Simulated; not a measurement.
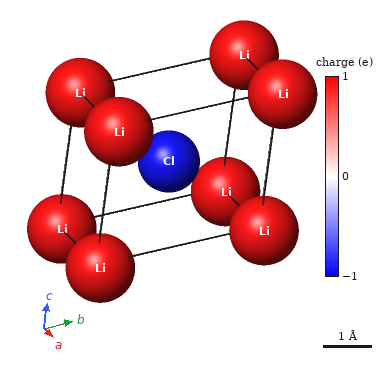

We look at a spheres-only model of the crystal slightly off an axis. Lines trace the edges of the cell (the run's own, in a reduced setting). The atoms of this LiCl cell are coloured by their Bader charge.

Results below were computed with DFT, PAW plane waves, LDA; the settings were a 420 eV plane-wave basis, k-points about 0.34 Å⁻¹ apart, Fermi-Dirac smearing of 0.1 eV, no spin polarisation.

### Interpret the colouring.

Most positive: Li; most negative: Cl. Charges: about Li +0.9 e; Cl -0.9 e.

The model is a generated cell, made by putting these elements into a known structure type (the compound may or may not exist in this form), with the atoms shaken; its atoms and cell weren't optimised. It was run through an electronic-structure code as a DFT input.

At this level of theory the cell isn't at rest (stretched, at -6 GPa), so its distances can differ from those at equilibrium, the more so the softer the solid.

Time and hardware: the run behind this (2 atoms in its input) needed 9.7 s on one thread (processor not recorded). Command: `dft run input.yaml --threads 1 --pin off --max-ram 2560MiB --backend cpu --events-out ev --progress --plain --runs-dir out`. The program was a development build.
